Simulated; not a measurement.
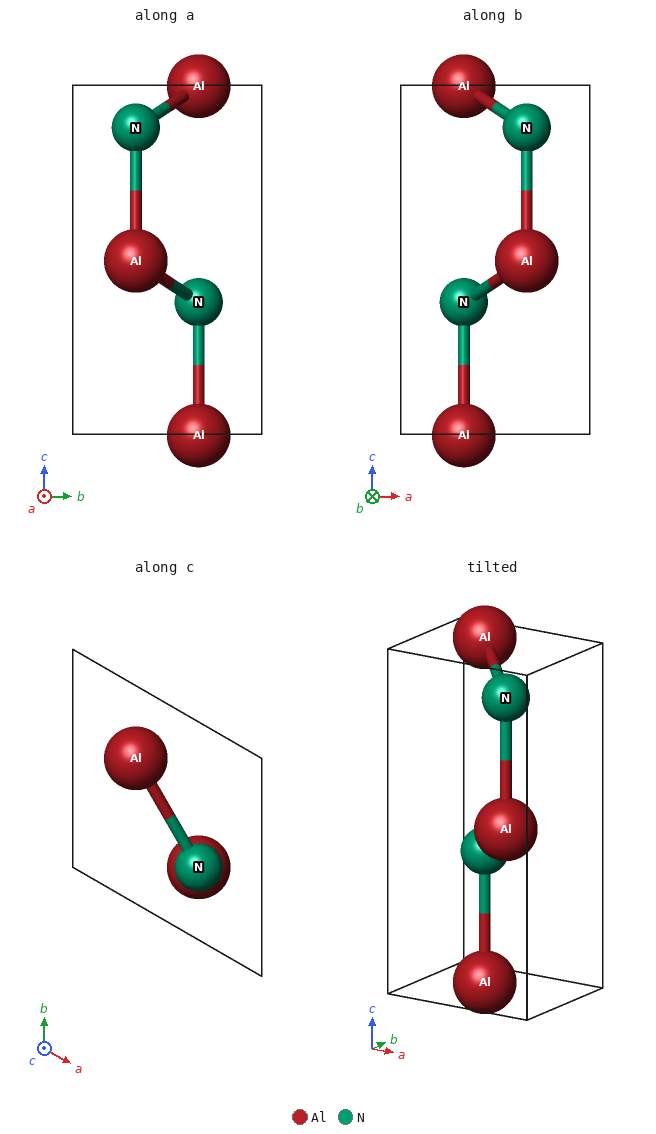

Drawn in the ball-and-stick manner and seen along the a axis, along the b axis, along the c axis and slightly off an axis. Lines trace the edges of the conventional unit cell.

Lattice parameters: a = 3.1067 Å, b = 3.1067 Å, c = 4.9786 Å, α = 90.000°, β = 90.000°, γ = 120.000°.

> Write down what is shown as a CIF with its space group and independent sites, with free fractional coordinates to two decimals.

```cif
data_structure
_symmetry_space_group_name_H-M 'P 63 m c'
_symmetry_Int_Tables_number 186
_cell_length_a 3.1067
_cell_length_b 3.1067
_cell_length_c 4.9786
_cell_angle_alpha 90.000
_cell_angle_beta 90.000
_cell_angle_gamma 120.000
_cell_volume 41.61
loop_
_atom_site_label
_atom_site_type_symbol
_atom_site_symmetry_multiplicity
_atom_site_Wyckoff_symbol
_atom_site_fract_x
_atom_site_fract_y
_atom_site_fract_z
_atom_site_occupancy
Al1 Al 2 b 0.3333 0.6667 0.00 1
N1 N 2 b 0.3333 0.6667 0.38 1
```

The cell started as a structure type filled with these elements by a generator (whether the compound takes this form wasn't checked). Earlier steps of the study may have refined or changed the cell and positions. It was run through an electronic-structure code as a DFT input.

Run time: the HSE06 single point behind this (4 atoms in its input) took 77 s on one NVIDIA H100 GPU, with 2 threads of AMD EPYC 7R13 (Zen 3). The host was shared, and the program was a development build.
